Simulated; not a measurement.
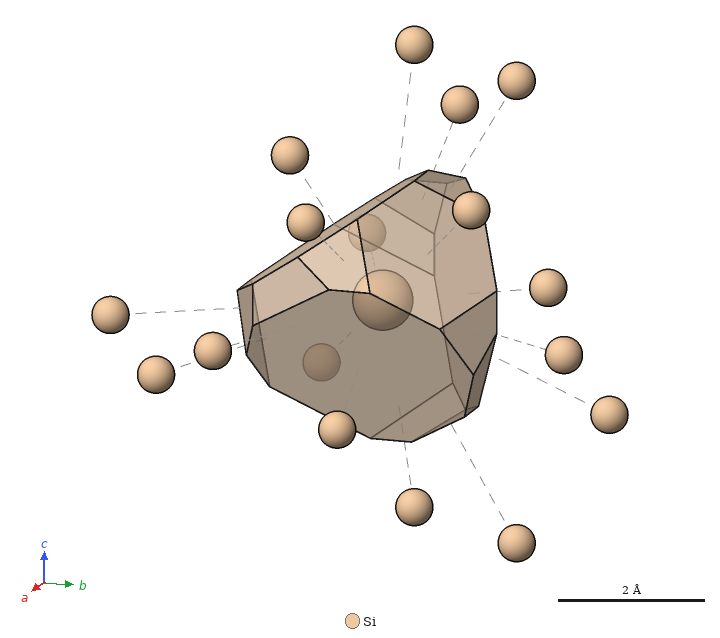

The polyhedron is the computed Voronoi (Dirichlet) cell of the central atom: each face lies in the plane that bisects the line to a neighbour. Central atom: Si (16c) in Si; faces take the colour of the neighbour behind them. The structure is a calculation's input; it may be strained or unrelaxed.

Si, space group Ia-3 (No. 206), a = 6.567 Å, b = 6.567 Å, c = 6.567 Å, α = 90.00°, β = 90.00°, γ = 90.00°

| site | Wyckoff | x | y | z |
| --- | --- | --- | --- | --- |
| Si | 16c | 0.1023 | 0.1023 | 0.1023 |

**What is the volume of this Voronoi cell?**

17.7 Å³, equal to the mean volume per atom.

**Give the Voronoi index ⟨n3,n4,n5,n6,…⟩ (numbers of faces with 3, 4, 5, 6 … edges).**

17 faces, index ⟨0,12,0,2,0,0,0,3⟩.

The calculation behind this (8 atoms in its input) needed 3 s on 2 threads (processor not recorded). The program was a development build.
